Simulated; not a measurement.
# Calculations on ThS

### Relaxation

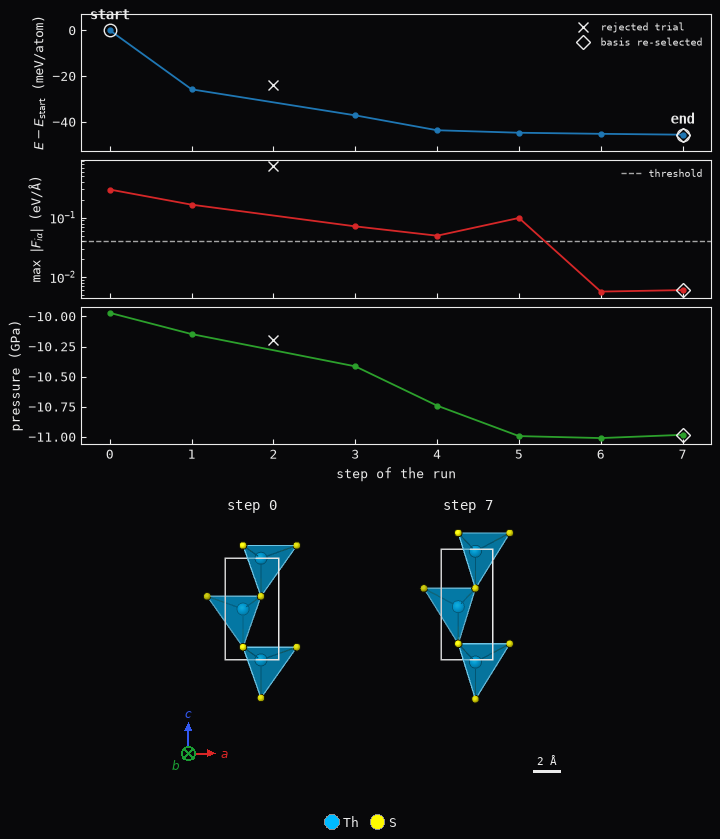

First and last geometry of a relaxation of crystalline ThS (built on the wurtzite type) (coarse preliminary run), with the history of the run. A polyhedral model of the cell of the calculation, seen along the b axis.

These are results of DFT LDA, scalar-relativistic, plane waves, PAW, not measurements. Set-up: plane-wave cutoff 420 eV; k-point mesh 6 × 6 × 4; occupations gaussian; smearing width 0.05 eV; no spin polarisation; cell relaxed at fixed volume; force threshold 0.04 eV/Å; at most 40 steps.

Q: Read the history and describe the run.

A: It converged. After 5 accepted moves (7 points after the start) the energy has fallen by 45.6 meV per atom. Largest force component: 0.3 eV/Å at the start, 0.0061 eV/Å at the end. The pressure goes from −9.97 to −10.98 GPa. The line search rejected the trial step at point 2 of the run, counted from 0. The SCF was repeated once at an unchanged geometry on a basis and grid sized afresh for the cell, which shifted the energy by 0.4 meV per atom at most. The largest moves relative to the cell, 0.17 Å, are those of Th and S atoms. By element the largest moves are S 0.17 Å, Th 0.17 Å. The drawn cell changes at constant volume: a = b 4.679 → 4.482 Å (−4.2 %), c 7.663 → 8.352 Å (+9.0 %). Near-neighbour distances that change, for instance: S–Th 2.872 → 2.797 Å, S–Th 2.867 → 2.932 Å. Among the angles between lasting bonds that change: S–Th–S 109.4° → 99.7°, Th–S–Th 109.4° → 99.7°, Th–S–Th 109.6° → 118.1°. The space group stays P6_3mc (No. 186). Cost: 34 s on 4 threads of Arm Neoverse N1, with other jobs on the host, peak memory 0.43 GiB.

| step | E − E(0), meV/atom | largest force component, eV/Å | pressure, GPa | note |
| --- | --- | --- | --- | --- |
| 0 | 0.00 | 0.2988 | -9.97 |  |
| 1 | -25.77 | 0.1661 | -10.15 |  |
| 2 | -23.68 | 0.7332 | -10.20 | rejected |
| 3 | -37.13 | 0.0717 | -10.41 |  |
| 4 | -43.64 | 0.0499 | -10.74 |  |
| 5 | -44.72 | 0.0993 | -10.99 |  |
| 6 | -45.20 | 0.0057 | -11.01 |  |
| 7 | -45.57 | 0.0061 | -10.98 | same geometry, new basis |

### Relaxation

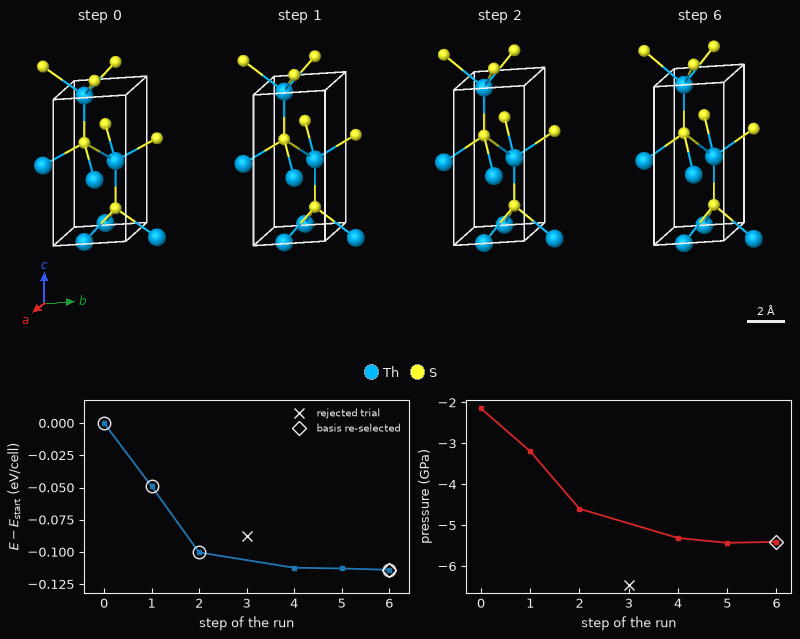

Frames of a relaxation of crystalline ThS (built on the wurtzite type) (coarse preliminary run), marked on the history of the run. The picture is a ball-and-stick view of the cell of the calculation, seen slightly off an axis.

Case: volume 29.581 Å^3/atom.

Computed with DFT LDA, scalar-relativistic, plane waves, PAW.

Input file:
```yaml
crystal:
  lattice:
    - [4.0676063463, 0.0, 0.0]
    - [-2.0338031732, 3.5226504285, 0.0]
    - [0.0, 0.0, 8.2577976622]
  atoms:
    - { symbol: Th, position: [0.6666666667, 0.3333333333, -0.0259195982] }
    - { symbol: Th, position: [0.3333333333, 0.6666666667, 0.4740804018] }
    - { symbol: S, position: [0.6666666667, 0.3333333333, 0.6511195982] }
    - { symbol: S, position: [0.3333333333, 0.6666666667, 0.1511195982] }
basis:
  ecutwfc: 420
  ecutrho_ratio: 4
kpoints:
  mp_grid: { grid: [6, 6, 4] }
hamiltonian:
  xc: lda
scf:
  occupations: { method: gaussian, width: 0.05 }
output:
  forces: true
  stress: true
  eigenvalues: true
relax:
  f_tol: 0.04
  max_steps: 40
  cell: { stress_tol: 0.4, fix: [volume] }
```

Launched with:
```bash
dft run input.yaml --threads 4 --pin off --max-ram 4096MiB --backend cpu --events-out ev --progress --plain --runs-dir out
```

> Describe the path.

Over 4 accepted moves (6 points after the start) the energy falls by 0.114 eV per cell of the calculation. The largest force component goes from 0.04 to 0.011 eV/Å. The pressure goes from −2.15 to −5.40 GPa. The line search rejected the trial step at point 3 of the run, counted from 0. The SCF was repeated once at an unchanged geometry on a basis and grid sized afresh for the cell, which shifted the energy by 1.1 meV per cell of the calculation at most. The largest moves relative to the cell, 0.080 Å, are those of Th1, Th2, S3 and S4. S4 goes along +c. Largest moves by element: S 0.080 Å, Th 0.080 Å. The drawn cell changes at constant volume: a = b 4.068 → 3.909 Å (−3.9 %), c 8.258 → 8.942 Å (+8.3 %). Near-neighbour distances that change, for instance: Th1–S4 2.766 → 2.851 Å, Th1–S3 2.667 → 2.729 Å. Among the angles between lasting bonds that change: S4–Th1–S4 94.6° → 86.6°, Th2–S3–Th2 94.6° → 86.6°, S3–Th1–S4 121.9° → 127.7°. The space group stays P6_3mc (No. 186). Cost: 22 s on 4 threads of Arm Neoverse N1, on a shared host, peak memory 0.41 GiB. From step 0 to 1: Th and S atoms move most (0.03 Å), energy −49.0 meV per cell of the calculation. From step 1 to 2: Th and S atoms move most (0.04 Å), energy −51.4 meV per cell of the calculation. From step 2 to 6: energy −13.5 meV per cell of the calculation.

```json
{"step": "0", "E − E(0), meV/atom": "0.00", "largest force component, eV/Å": "0.0403", "pressure, GPa": "-2.15", "note": ""}
{"step": "1", "E − E(0), meV/atom": "-12.25", "largest force component, eV/Å": "0.1269", "pressure, GPa": "-3.19", "note": ""}
{"step": "2", "E − E(0), meV/atom": "-25.09", "largest force component, eV/Å": "0.0604", "pressure, GPa": "-4.60", "note": ""}
{"step": "3", "E − E(0), meV/atom": "-21.95", "largest force component, eV/Å": "0.0228", "pressure, GPa": "-6.45", "note": "rejected"}
{"step": "4", "E − E(0), meV/atom": "-28.07", "largest force component, eV/Å": "0.0597", "pressure, GPa": "-5.31", "note": ""}
{"step": "5", "E − E(0), meV/atom": "-28.21", "largest force component, eV/Å": "0.0111", "pressure, GPa": "-5.43", "note": ""}
{"step": "6", "E − E(0), meV/atom": "-28.48", "largest force component, eV/Å": "0.0112", "pressure, GPa": "-5.40", "note": "same geometry, new basis"}
```

### A change

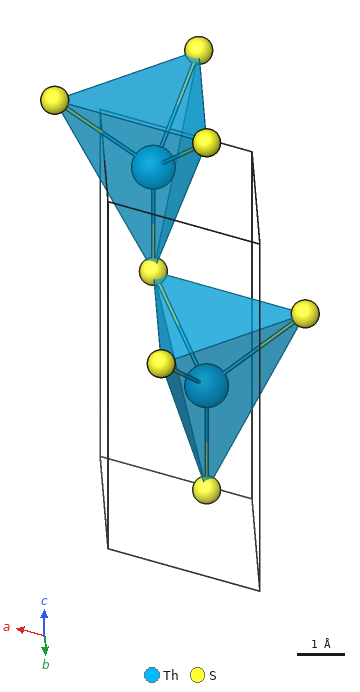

The starting point is crystalline ThS (built on the wurtzite type). A polyhedral model of the cell of the calculation, seen from a free direction.

All numbers below come from an electronic-structure code, DFT LDA, scalar-relativistic, plane waves, PAW. Set-up: plane-wave cutoff 420 eV; k-point mesh 10 × 10 × 4; occupations gaussian; smearing width 0.05 eV; no spin polarisation.

Change: The cell is strained by +2.0 % along c and none across it (volume +2.0 %), the atoms keeping their fractional coordinates. No relaxation follows.

Input file:
```yaml
crystal:
  lattice:
    - [3.7165428043, 0.0, 0.0]
    - [-1.8582714021, 3.2186204828, 0.0]
    - [0.0, 0.0, 9.1480122305]
  atoms:
    - { symbol: Th, position: [0.6666666667, 0.3333333333, -0.0373897119] }
    - { symbol: Th, position: [0.3333333333, 0.6666666667, 0.4626102881] }
    - { symbol: S, position: [0.6666666667, 0.3333333333, 0.6625897119] }
    - { symbol: S, position: [0.3333333333, 0.6666666667, 0.1625897119] }
basis:
  ecutwfc: 420
  ecutrho_ratio: 4
kpoints:
  mp_grid: { grid: [10, 10, 4] }
hamiltonian:
  xc: lda
scf:
  occupations: { method: gaussian, width: 0.05 }
output:
  forces: true
  stress: true
  eigenvalues: true
```

Command:
```bash
dft run input.yaml --threads 4 --pin off --max-ram 4096MiB --backend cpu --events-out ev --progress --plain --runs-dir out
```

### Predict the response.

Energy change: +7.4 meV per atom. Pressure: 0.0 GPa before, −2.2 GPa after. The principal stresses (compression positive) are −4.3 GPa along c and −1.1 GPa across it. The largest forces, 0.046 eV/Å, act on Th1, Th2, S3 and S4. Among the bonded contacts that change: S–Th 2.691 → 2.745 Å, S–Th 2.797 → 2.820 Å. The space group stays P6_3mc (No. 186).

The changed structure in the same view:

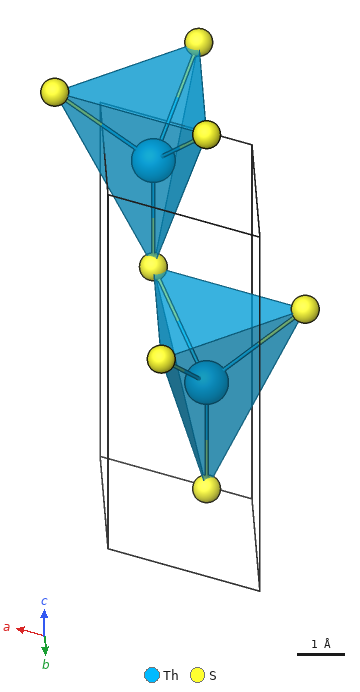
